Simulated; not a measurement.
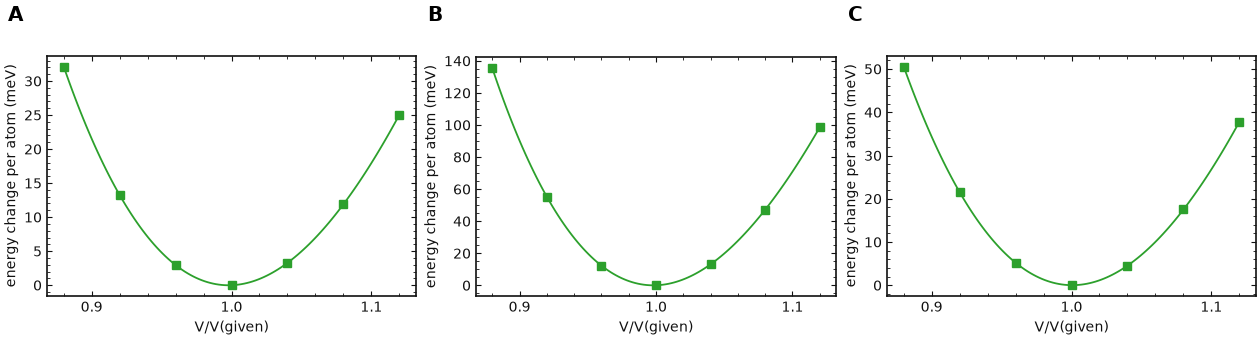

Each panel shows the energy change per atom against V/V(given) for one of these solids: Lu, Pm-3m (No. 221), 30.6 Å³/atom; Sr, P6_3/mmc (No. 194), 52.4 Å³/atom; V, Fm-3m (No. 225), 13.4 Å³/atom.

How it was computed, with an electronic-structure code: plane-wave DFT, scalar-relativistic PAW made under PBE with cores redone for the functional, no dispersion; the given relaxed cell is scaled uniformly, energy at zero smearing counts from the unscaled cell, pressure at the given Fermi-Dirac smearing is positive in compression. Level: PBEsol, no spin polarisation.

Question: Match the panels to the solids.

Answer: A is Sr (energy change per atom from 0.00 meV to 32.13 meV, V0 52.31 Å³/atom, B0 12 GPa); B is V (energy change per atom from 0 meV to 135 meV, V0 13.38 Å³/atom, B0 190 GPa); C is Lu (energy change per atom from 0.00 meV to 50.57 meV, V0 30.59 Å³/atom, B0 31.7 GPa).

Time and hardware: 21 timed runs behind this (PBEsol equation of state) needed 0.71 to 2 s of wall time each (median 0.89 s), on 2 threads of Arm Neoverse V2 or Intel Xeon Platinum 8559C (Emerald Rapids). The hosts were shared, and the program was a development build.
